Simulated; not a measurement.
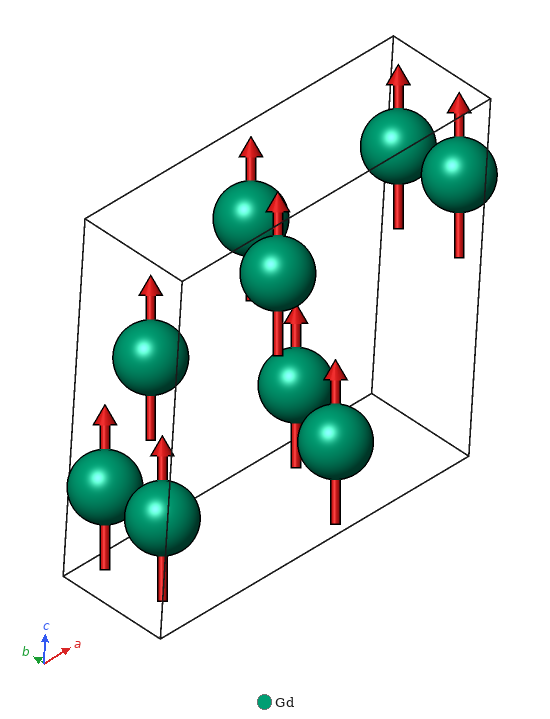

Shown here is a spheres-only view of the crystal, taken slightly off an axis. The simulation cell is drawn as a box. Arrows are the site magnetic moments above 0.25 μB; longer means larger, and red and blue are up and down (without spin-orbit coupling the axis itself is arbitrary).

This is the lowest state found for Gd. Theory: DFT, PAW plane waves, PBE+U. Numerical settings: plane-wave cutoff 420 eV, a 3×3×3 mesh of k-points, Fermi-Dirac smearing of 0.036 eV, U_eff = 2.70 eV on Gd f, collinear spins.

Question: How are the moments ordered?

Answer: Ferromagnetic (within this cell). Site moments: 8 Gd +7.3 to +7.4 μB. The net spin moment of the whole cell is 61.5 μB, including what lies between the atoms and on sites without an arrow.

Origin: a known structure type with the cell strained and the atoms shaken on purpose; unrelaxed. An electronic-structure calculation with the program was run on it.

At this level of theory the cell isn't at rest (force components up to 1.7 eV/Å), so its distances can differ from those at equilibrium, the more so the softer the solid, and its magnetic state may change on relaxation.

The run behind this (8 atoms in its input) took 2.9 min on one thread (processor not recorded). The program was a development build.
